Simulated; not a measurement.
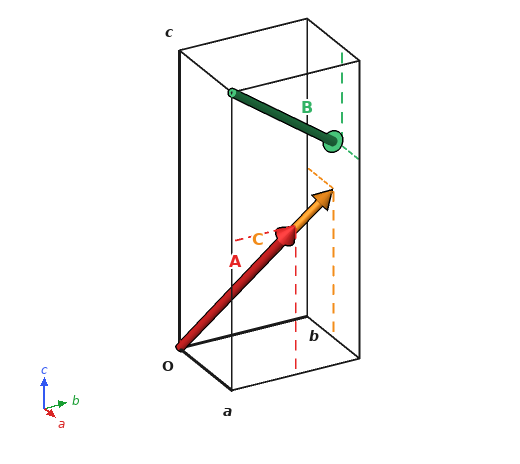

Crystal: BN, coordinates from a relaxation with the program, DFT PBEsol, scalar-relativistic, plane waves, PAW; the starting structure was generated, so it need not be a known form of this composition. Each arrow starts at a corner of the unit cell and ends on its surface; where a tip isn't a corner, dashed lines run from it parallel to the axes. Symmetry computed with spglib at a tolerance of 0.002 Å; standard conventional cell.

a = 2.541 Å, b = 2.541 Å, c = 4.203 Å, α = 90.00°, β = 90.00°, γ = 120.00°.

**Which lattice directions are drawn?**

Arrow A runs from (0, 0, 0) to (1, 1/2, 1/2), so [2 1 1], in four indices [1 0 −1 1]; Arrow B runs from (1, 0, 1) to (2/3, 1, 2/3), so [−1 3 −1], in four indices [−5 7 −2 −3]; Arrow C runs from (0, 0, 0) to (1/2, 1, 1/2), so [1 2 1], in four indices [0 1 −1 1].

**How long is the vector ua + vb + wc in each case, and what angles do the directions make?**

A 6.086 Å; B 10.080 Å; C 6.086 Å. A–B: 116.5°. A–C: 42.4°. B–C: 79.3°.

The PBEsol cell relaxation behind this (4 atoms in its input) took 16 s of wall time on one thread of Arm Neoverse V2, with a peak memory of 0.31 GiB. The host was shared, so the time is rough. The program was a development build.
